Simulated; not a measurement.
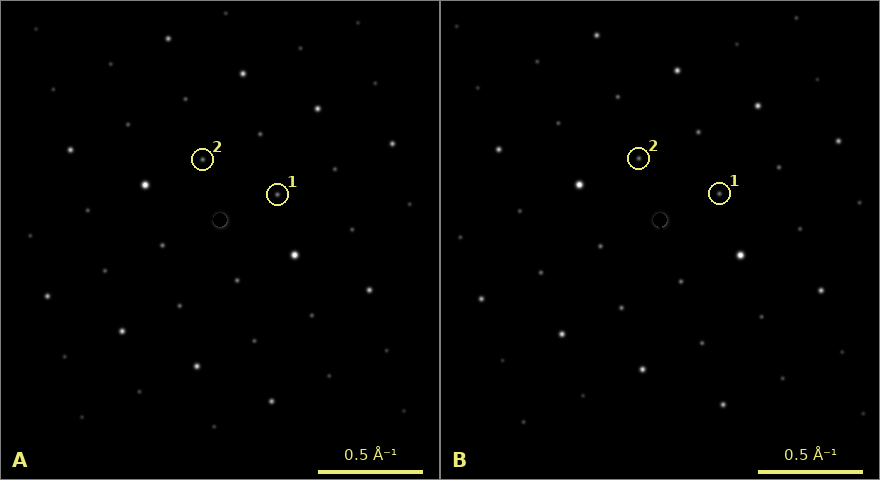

Kinematic electron diffraction patterns (200 kV, B = 0.5 Å², same scale) along [111] of the run's own cell, for the start and the end of one relaxation of Ti2Sb with the program, DFT PBE, scalar-relativistic, plane waves, PAW. k mesh 20×20×20. The start is a generated model structure, and the relaxation ends in the nearest stationary point of its symmetry, not necessarily the ground state. Spot 1 is -1 0 1 and spot 2 is 0 -1 1 in both.

Start structure:

```
Ti Sb
1.0
    -1.65805    1.65805    5.39484
     1.65805   -1.65805    5.39484
     1.65805    1.65805   -5.39484
Ti Sb
2 1
Direct
  0.34000 0.34000 0.00000
  0.66000 0.66000 0.00000
  0.00000 0.00000 0.00000
```

Which pattern belongs to the start structure, and which to the relaxed one?

B is the start: its cell gives d(1) = 3.170 Å, d(2) = 3.170 Å and an angle of 85.0°. A is the relaxed structure, with d(1) = 3.281 Å (+3.5 %), d(2) = 3.281 Å (+3.5 %) and 82.1°.

What did the relaxation do to the structure and the energy?

The volume changed by -7.0 % to 18.38 Å³ an atom; with the mean shift removed, the atoms moved by up to 0.06 Å relative to the cell; the space group stayed I4/mmm (No. 139); the free energy fell by 320 meV an atom. Relaxed cell: a = 5.074 Å, b = 5.074 Å, c = 5.074 Å, α = 139.24°, β = 139.24°, γ = 59.01°.

Time and hardware: the PBE cell relaxation behind this (3 atoms in its input) took 7.3 min (wall time) on one thread of Arm Neoverse V2, with a peak memory of 0.95 GiB. Launch command: `dft run input.yaml --threads 1 --pin off --max-ram 2560MiB --backend cpu --events-out ev --progress --plain --runs-dir out`. The host was shared with other jobs. The program was a development build.
